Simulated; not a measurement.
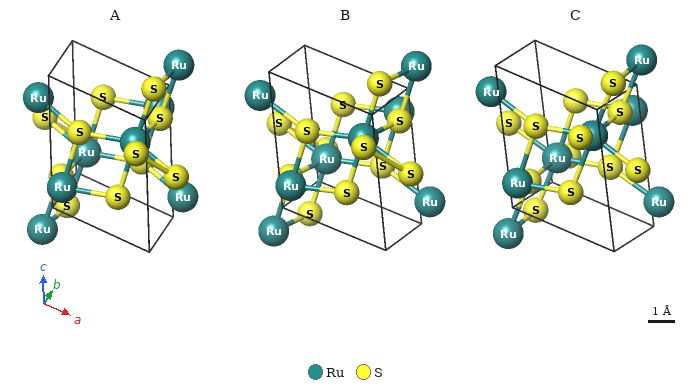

3 geometries from one relaxation of crystalline RuS₂ (built on the TiO2-15 type type), in shuffled order. A ball-and-stick model of the cell of the calculation, seen slightly off an axis.

Case: shaken.

Method: DFT, PBEsol, plane waves, PAW. Set-up: plane-wave cutoff 420 eV; k-point mesh 4 × 4 × 4; occupations fermi dirac; smearing width 0.05 eV; no spin polarisation; cell and atoms relaxed; force threshold 0.01 eV/Å; at most 120 steps.

Question: Order the frames from highest to lowest energy.

Answer: C, B, A. They are steps 0, 13, 25, at +126 meV per atom, +66.5 meV per atom relative to the last. An S atom moves most relative to the cell: 0.26 Å roughly along [1 2 0]. Largest moves by element: S 0.26 Å, Ru 0.16 Å. The volume changes by −8.8 %, with a 4.444 → 4.510 Å (+1.5 %), b 4.553 → 4.510 Å (−0.9 %), c 6.408 → 5.793 Å (−9.6 %), α 108.0° → 100.1°, β 107.2° → 100.1°, γ 90.8° → 108.4°. Some distances before and after: S–S 3.205 → 2.168 Å, S–S 3.136 → 2.168 Å, Ru–S 2.414 → 2.293 Å, Ru–S 2.266 → 2.378 Å. Bond angles that change, for instance: S–Ru–S 89.7° → 109.4°, S–Ru–S 93.1° → 109.4°, S–Ru–S 94.2° → 109.4°. The space group (tolerance 0.01 Å) goes from P1 (No. 1) to C2/c (No. 15). After 21 accepted moves (25 points after the start) the energy has fallen by 126 meV per atom. Largest force component: 0.89 eV/Å at the start, 0.0045 eV/Å at the end. The pressure goes from −1.10 to 0.01 GPa. The line search rejected the trial steps at points 12, 17 of the run, counted from 0. At 2 points the geometry stayed and the basis and grid were re-selected for the new cell (energy shift of 1.4 meV per atom at most each time).

Time and hardware: the PBEsol relaxation behind this (6 atoms in its input) took 2.5 min of wall time on 2 threads of Arm Neoverse V2, with a peak memory of 0.41 GiB. Command: `dft run input.yaml --threads 2 --pin off --max-ram 2211MiB --backend cpu --events-out ev --progress --plain --runs-dir out`. The host was shared, so the time is rough. The program was a development build.
